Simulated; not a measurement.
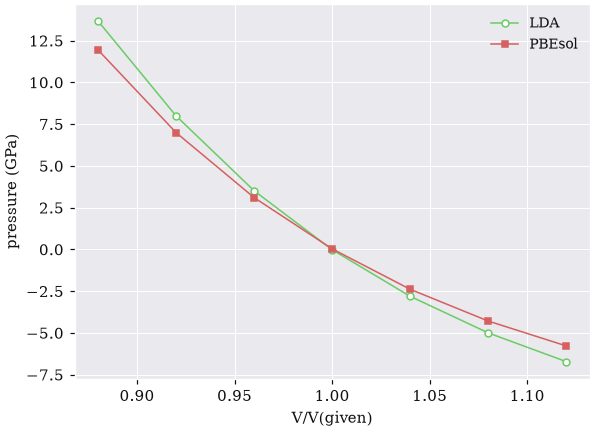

Caption: Pressure against V/V(given), with one curve for each functional, for Cu (space group Fd-3m).

Settings that differ: LDA: k mesh 12×12×12; PBEsol: k mesh 17×17×17; V(given) differs: LDA 17.06 Å³/atom, PBEsol 17.89 Å³/atom.

The fitted equilibrium volumes, smallest first, are LDA 17.05, PBEsol 17.90 Å³/atom. The fitted bulk moduli, smallest first, are PBEsol 67.8, LDA 78.3 GPa. For LDA, the pressure falls from 13.67 GPa at V/V(given) 0.88 to −6.72 GPa at 1.12, and changes sign near 1.00. For PBEsol, the pressure falls from 11.94 GPa at V/V(given) 0.88 to −5.78 GPa at 1.12, and changes sign near 1.00.

Calculation: plane-wave DFT, scalar-relativistic PAW made under PBE with cores redone for the functional, no dispersion; the given relaxed cell is scaled uniformly, energy at zero smearing counts from the unscaled cell, pressure at the given Fermi-Dirac smearing is positive in compression. All runs: no spin polarisation.

- wave cutoff: 420 eV
- smearing width: 0.1 eV

Run times: 14 timed runs behind this (inputs of 2 atoms) took 1.4 to 2.3 s of wall time each (median 1.8 s), on 2 threads (processor not recorded). The program was a development build.
